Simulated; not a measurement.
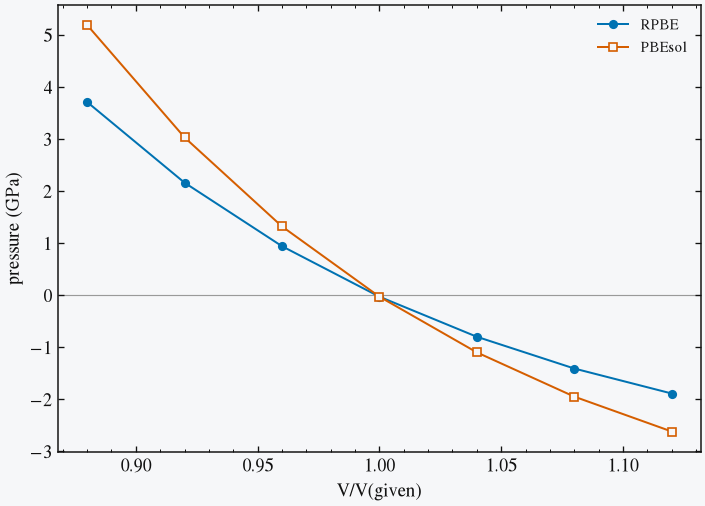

The figure shows the pressure against V/V(given), with one curve for each functional, for Pb (space group Fd-3m).

How it was computed, with an electronic-structure code: plane-wave DFT, scalar-relativistic PAW made under PBE with cores redone for the functional, no dispersion; the given relaxed cell is scaled uniformly, energy at zero smearing counts from the unscaled cell, pressure at the given Fermi-Dirac smearing is positive in compression. All runs: no spin polarisation.

- wave cutoff: 420 eV
- smearing width: 0.1 eV
- k mesh: 9×9×9

V(given) differs: RPBE 46.07 Å³/atom, PBEsol 41.29 Å³/atom.

Give the values behind the plot as a table.

RPBE:
| V/V(given) | pressure (GPa) |
| --- | --- |
| 0.88 | 3.71 |
| 0.92 | 2.16 |
| 0.96 | 0.94 |
| 1.00 | −0.03 |
| 1.04 | −0.80 |
| 1.08 | −1.41 |
| 1.12 | −1.89 |

PBEsol:
| V/V(given) | pressure (GPa) |
| --- | --- |
| 0.88 | 5.19 |
| 0.92 | 3.03 |
| 0.96 | 1.32 |
| 1.00 | −0.03 |
| 1.04 | −1.10 |
| 1.08 | −1.95 |
| 1.12 | −2.62 |

Wall times with 2 atoms in the input: PBEsol equation of state (7 runs), 1.3 to 2 s each on 2 threads (processor not recorded); RPBE equation of state (7 runs), 1.5 to 2.2 s each on 2 threads of Arm Neoverse V2. Each time covers all that its run computed. Some hosts were shared, and the program was a development build.
